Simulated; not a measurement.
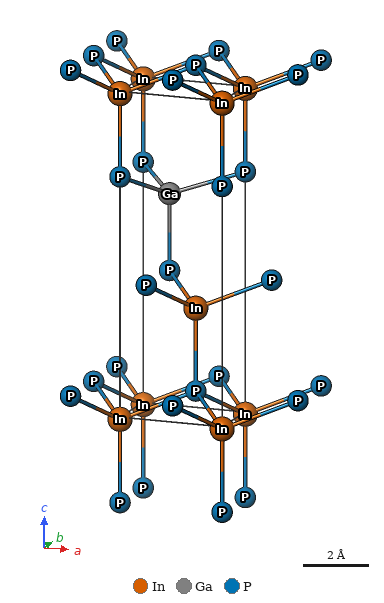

Ball-and-stick model, viewed slightly off an axis. The parallelepiped is the conventional unit cell. Some atoms of the next cells are drawn as well. Cell: a = 4.11 Å, b = 4.11 Å, c = 10.10 Å, α = 90.00°, β = 90.00°, γ = 120.00°.

The structure was taken from a structure type filled with these elements by a generator (whether the compound takes this form wasn't checked). Earlier steps of the study may have refined or changed the cell and positions. A calculation with the program used it as input.

Characterise what is shown.

The formula is In2GaP3. Its lattice is primitive hexagonal, its space group P3m1 (No. 156). Counting shared atoms by their share gives 2 In, 1 Ga, 3 P, or 6 atoms. Each In atom has four P in a tetrahedral arrangement at about 2.5 Å around it. The neighbours of Ga are four P in a tetrahedral arrangement at about 2.4 to 2.5 Å. P takes three kinds of site: 1a with three Ga and one In in a tetrahedral arrangement (about 2.5 Å to Ga, 2.6 Å to In); 1b with three In and one Ga in a distorted tetrahedral arrangement (about 2.5 Å to In, 2.4 Å to Ga); 1c with four In in a tetrahedral arrangement at about 2.5 Å. The bonds build a three-dimensional framework.

Level of theory and settings: DFT PBE, scalar-relativistic, plane waves, PAW, a plane-wave cutoff of 420 eV, a 12×12×4 sampling of the Brillouin zone, Gaussian smearing of 0.02 eV, no spin polarisation.

What does the calculation say: metal or gapped?

A semiconductor at this level, with a gap of 0.42 eV, direct.

What are the atomic charges by Bader's partition?

In +0.88 e; Ga +0.83 e; P -0.89 to -0.83 e.

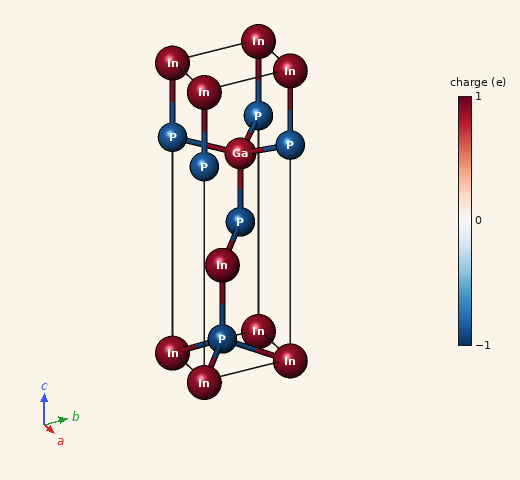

The atoms coloured by those charges. The run's cell of 6 atoms is drawn.

Do the forces and the stress vanish for this geometry?

Yes. The largest force is 0.01 eV/Å. The pressure is 0.0 GPa, close to zero.

The PBE single point behind this (6 atoms in its input) took 4.2 min (wall time) on one thread of Arm Neoverse V2, with a peak memory of 0.92 GiB. Launch command: `dft run input.yaml --threads 1 --pin off --max-ram 2560MiB --backend cpu --events-out ev --progress --plain --runs-dir out`. The host was shared, so the time is rough. The program was a development build.
